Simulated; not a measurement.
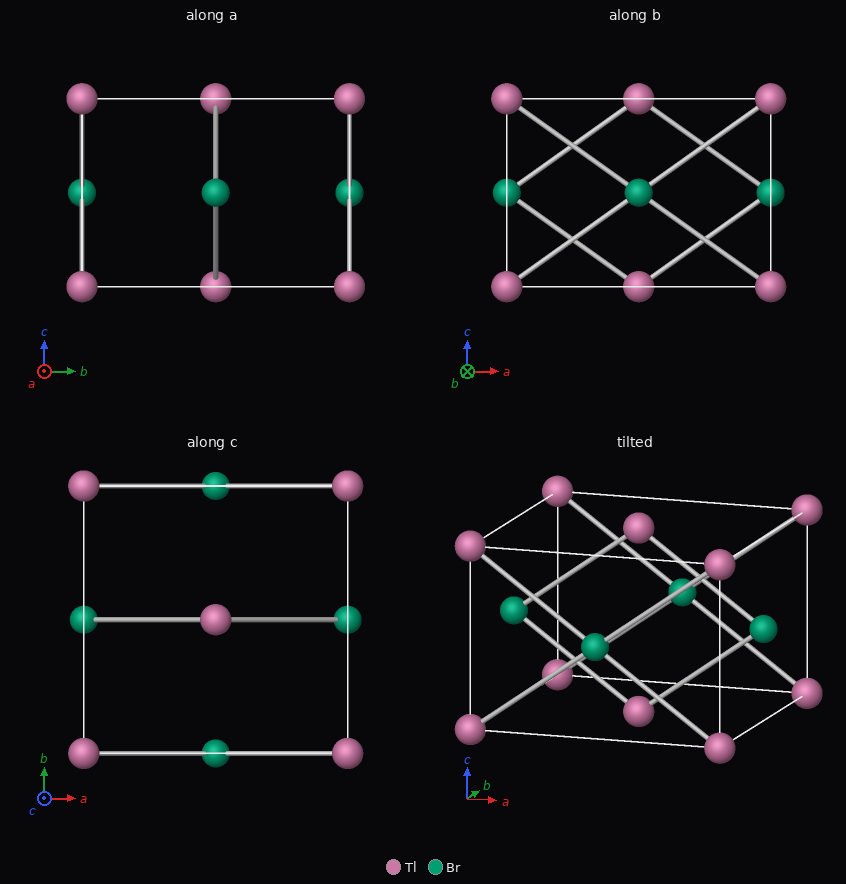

The crystal in a ball-and-stick representation, seen along the a axis, along the b axis, along the c axis and slightly off an axis. The edges of the conventional unit cell are marked.

Lattice parameters: a = 5.6115 Å, b = 5.6878 Å, c = 3.9949 Å, α = 90.000°, β = 90.000°, γ = 90.000°.

### From the views, write a CIF in P1 with every atom of the cell.

```cif
data_structure
_symmetry_space_group_name_H-M 'P 1'
_symmetry_Int_Tables_number 1
_cell_length_a 5.6115
_cell_length_b 5.6878
_cell_length_c 3.9949
_cell_angle_alpha 90.000
_cell_angle_beta 90.000
_cell_angle_gamma 90.000
_cell_volume 127.51
loop_
_atom_site_label
_atom_site_type_symbol
_atom_site_fract_x
_atom_site_fract_y
_atom_site_fract_z
_atom_site_occupancy
Tl1 Tl 0.0000 0.0000 0.0000 1
Br1 Br 0.5000 0.0000 0.5000 1
Tl2 Tl 0.5000 0.5000 0.0000 1
Br2 Br 0.0000 0.5000 0.5000 1
```

The starting point was a structure type filled with these elements by a generator (whether the compound takes this form wasn't checked). The cell was then strained or its atoms displaced on purpose. It went into a calculation with the program.

Cost: the PBE single point behind this (2 atoms in its input) needed 5.1 s of wall time on 4 threads (processor not recorded). Command: `dft run input.yaml --threads 4 --pin off --max-ram 3686MiB --backend cpu --events-out ev --progress --plain --runs-dir out`. The program was a development build.
